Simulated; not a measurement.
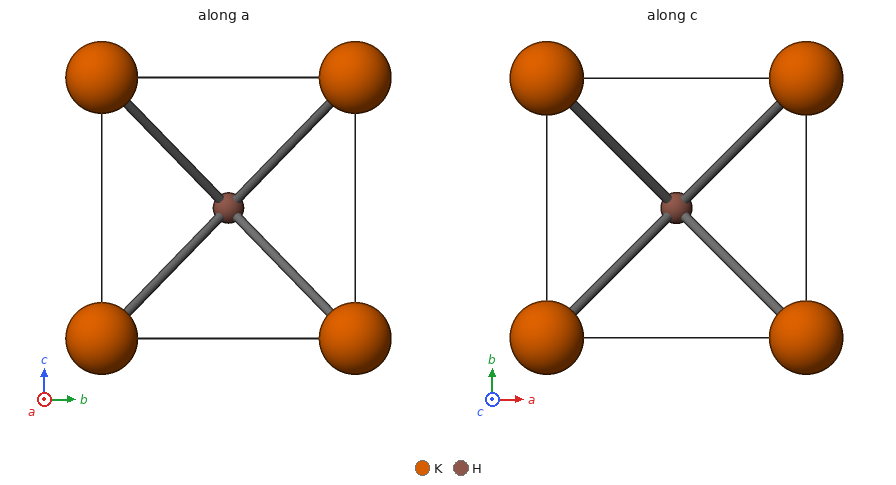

Drawn in the ball-and-stick manner and seen along the a axis and along the c axis. The edges of the unit cell are marked.

KH, a = 3.36 Å, b = 3.36 Å, c = 3.46 Å, α = 90.00°, β = 90.00°, γ = 90.00°.

The numbers come from DFT, PBE, plane waves, PAW, using a cutoff energy of 420 eV, k-point mesh 8×8×8, Fermi-Dirac smearing of 0.02 eV, no spin polarisation.

> Does it come out as a metal, or with a gap?

A semiconductor at this level, with a gap of 2.11 eV, indirect; the smallest direct gap is 3.54 eV.

> Is the cell compressed or stretched against its equilibrium volume?

The computed pressure is 0.2 GPa (compressed: it would expand). The stress isn't hydrostatic: its largest component is 1.0 GPa in size.

Origin of the cell: a structure type filled with these elements by a generator (whether the compound takes this form wasn't checked). The cell was then strained or its atoms displaced on purpose. The program was used for an electronic-structure calculation on it.

The PBE single point behind this (2 atoms in its input) took 4.1 s of wall time on 4 threads (processor not recorded). Command: `dft run input.yaml --threads 4 --pin off --max-ram 3686MiB --backend cpu --events-out ev --progress --plain --runs-dir out`. The program was a development build.
